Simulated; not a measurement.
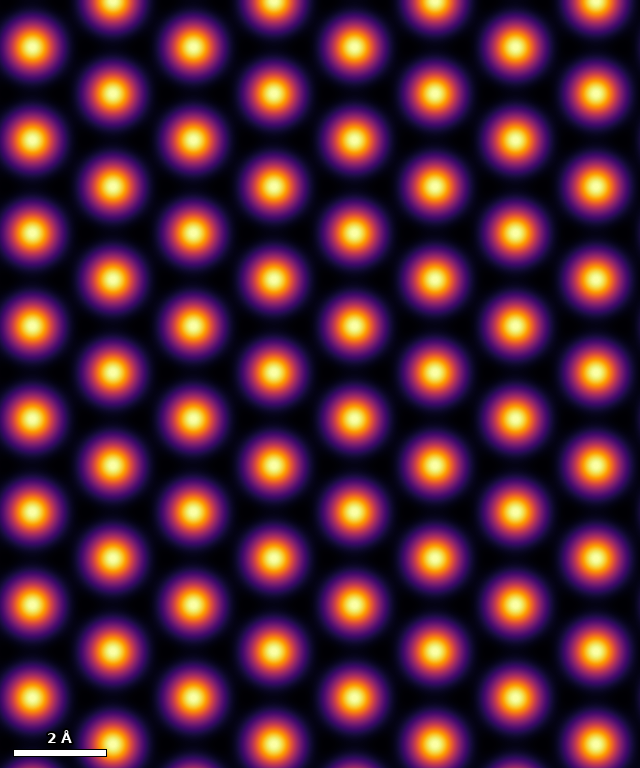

Z-contrast image of a crystal. The image is simulated as a sum over atoms of Z^1.8, blurred by a 0.93 Å probe (no channelling). The probe carries 25 % of its weight in a tail 2.5 times as wide.

What two-dimensional lattice does the image show, and how large is its cell?

The pattern repeats on a hexagonal net with a repeat of 2.0 Å.

Which plane group does this projection have?

p6mm: sixfold points with mirror lines through them.

How many columns does the smallest repeating cell hold, and how many levels of brightness?

1 column in the primitive cell of 3.6 Å², all of one brightness.

The crystal is Ru (Pm-3m, No. 221) seen along [111]. Atomic positions: the input geometry of an electronic-structure calculation (not necessarily at equilibrium); the starting structure was generated, so it need not be a known form of this composition.

Time and hardware: a run of the calculation behind this needed 8.6 s (wall time) on 2 threads of Intel Xeon Platinum 8488C (Sapphire Rapids), with a peak memory of 0.45 GiB. The host was shared, so the time is rough. The program was a development build.
